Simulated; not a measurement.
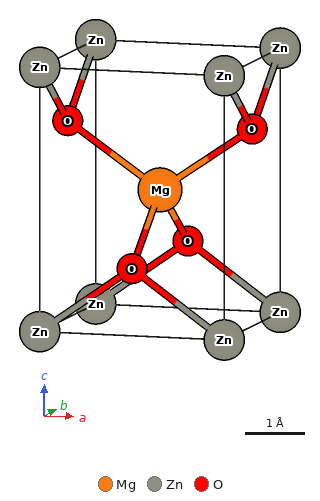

Normal modes of solid MgZnO$_{2}$ (a generated structure), space group P-4m2 (No. 115), at the zone centre. Style: ball-and-stick. Shown: the cell of the calculation, slightly off an axis.

All numbers below come from DFT PBE, scalar-relativistic, plane waves, PAW. Settings: plane-wave cutoff 420 eV; k-point mesh 8 × 8 × 6; occupations fixed; no spin polarisation.

Frequencies are those without the non-analytic (LO–TO) term.

Question: Give the spectrum at this point.

Answer: The calculation's cell holds 4 atoms, so there are 9 optical modes, in 6 levels. The optical modes span 3E + 2B₂ + A₁. No level is unstable.

| level | symmetry | frequency (cm⁻¹) | activity |
| --- | --- | --- | --- |
| 1 | E | 180 | infrared- and Raman-active |
| 2 | B₂ | 312 | infrared- and Raman-active |
| 3 | E | 392 | infrared- and Raman-active |
| 4 | B₂ | 453 | infrared- and Raman-active |
| 5 | A₁ | 510 | Raman-active |
| 6 | E | 512 | infrared- and Raman-active |

The displacement patterns (one member of each degenerate set):

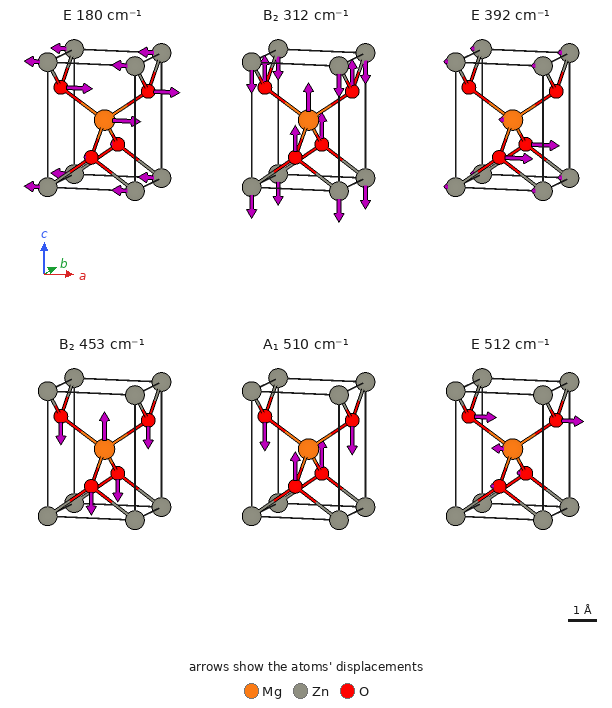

Timing: the PBE phonon run behind this needed 10 min of wall time on one thread of Intel Xeon at 2.7 GHz, with a peak memory of 1.1 GiB. Command: `dft run input.yaml --threads 1 --pin off --max-ram 2560MiB --backend cpu --events-out ev --progress --plain --runs-dir out`. The host was shared, so the time is rough. The program was a development build.
